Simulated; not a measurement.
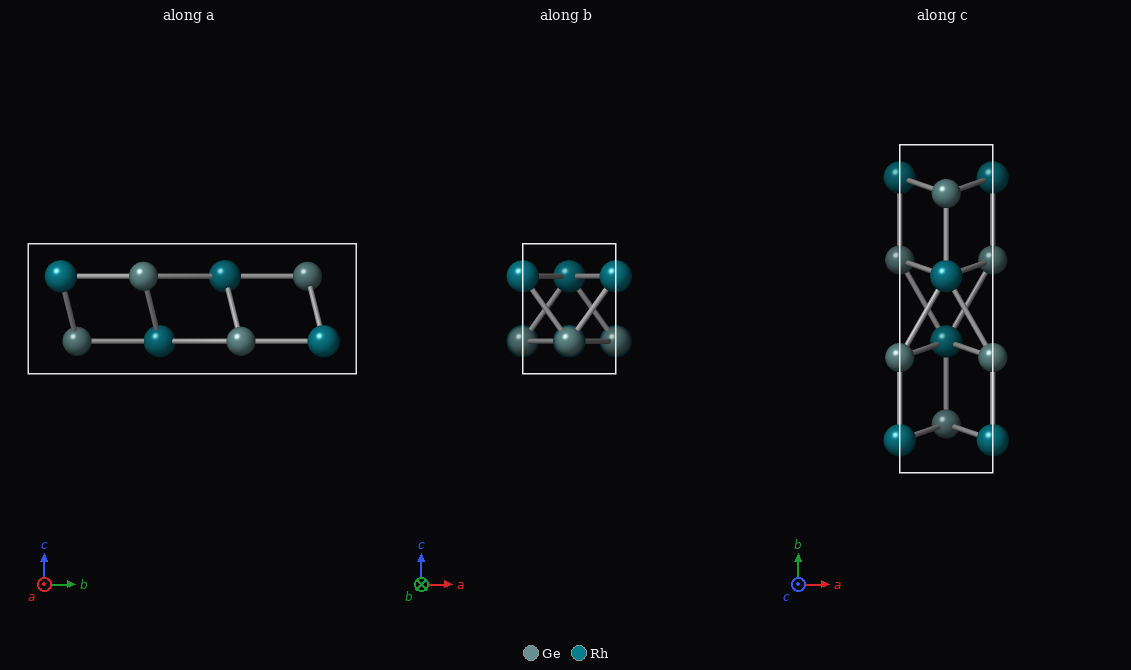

Ball-and-stick representation of a periodic structure, projected along the a axis, along the b axis and along the c axis. The lines enclose the conventional unit cell; boundary atoms appear with their images.

Lattice parameters: a = 2.882 Å, b = 10.159 Å, c = 4.026 Å, α = 90.00°, β = 90.00°, γ = 90.00°.

Express the structure as a table of Wyckoff sites, with free fractional coordinates to two decimals.

Answer. Space group Cmcm (No. 63).
```json
{"atom": "Ge", "site": "4c", "x": "0.50", "y": "0.85", "z": "0.75"}
{"atom": "Rh", "site": "4c", "x": "0.50", "y": "0.60", "z": "0.75"}
```

It goes back to a generated cell, made by putting these elements into a known structure type (the compound may or may not exist in this form). The structure drawn was relaxed with the program, DFT, PAW plane waves, r2SCAN.

Run time: the run behind this (4 atoms in its input) took 4.1 min of wall time on 2 threads of Arm Neoverse V1. The host was shared, and the program was a development build.
